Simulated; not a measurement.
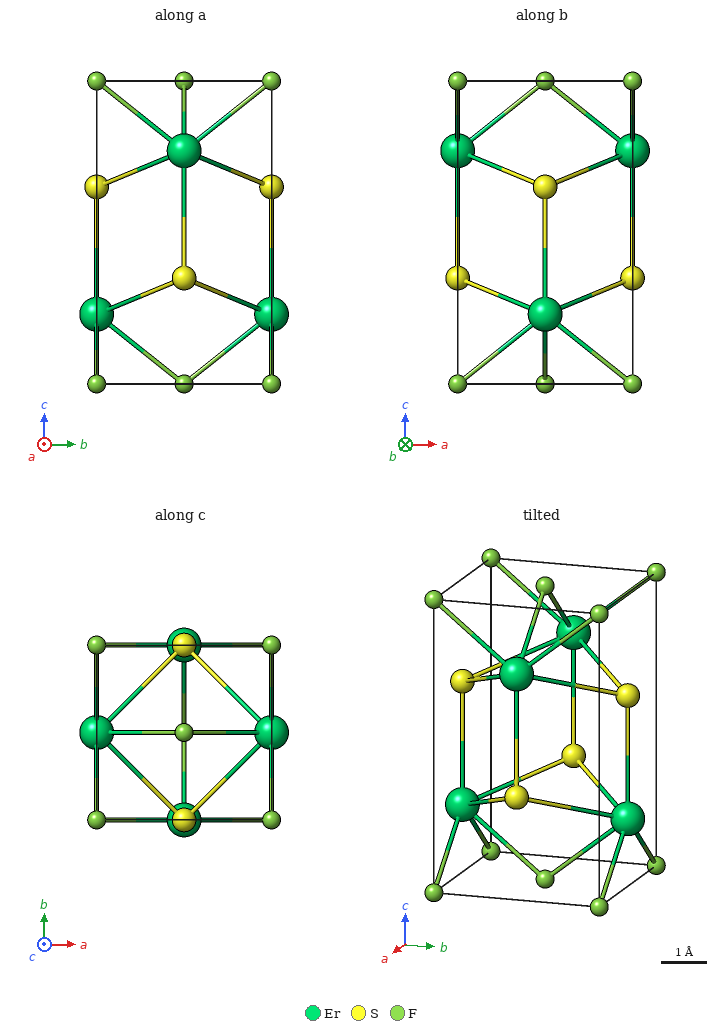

The image is a ball-and-stick drawing of a crystal, viewed along the a axis, along the b axis, along the c axis and slightly off an axis. The lines enclose the conventional unit cell; boundary atoms appear with their images.

Lattice parameters: a = 3.9478 Å, b = 3.9478 Å, c = 6.8378 Å, α = 90.000°, β = 90.000°, γ = 90.000°.

Question: Write down what is shown as a CIF in P1 with every atom of the cell, with free fractional coordinates to two decimals.

Answer:
```cif
data_structure
_symmetry_space_group_name_H-M 'P 1'
_symmetry_Int_Tables_number 1
_cell_length_a 3.9478
_cell_length_b 3.9478
_cell_length_c 6.8378
_cell_angle_alpha 90.000
_cell_angle_beta 90.000
_cell_angle_gamma 90.000
_cell_volume 106.57
loop_
_atom_site_label
_atom_site_type_symbol
_atom_site_fract_x
_atom_site_fract_y
_atom_site_fract_z
_atom_site_occupancy
Er1 Er 0.50 0.00 0.23 1
Er2 Er 0.00 0.50 0.77 1
S1 S 0.50 0.00 0.65 1
S2 S 0.00 0.50 0.35 1
F1 F 0.00 0.00 0.00 1
F2 F 0.50 0.50 0.00 1
```

The picture shows a generated cell, made by putting these elements into a known structure type (the compound may or may not exist in this form); the geometry isn't optimised. It was the input of a calculation with the program.

At this level of theory the cell isn't at rest (stretched, at -10 GPa), so its distances can differ from those at equilibrium, the more so the softer the solid.

The run behind this (6 atoms in its input) took 6.3 min of wall time on one thread (processor not recorded). The program was a development build.
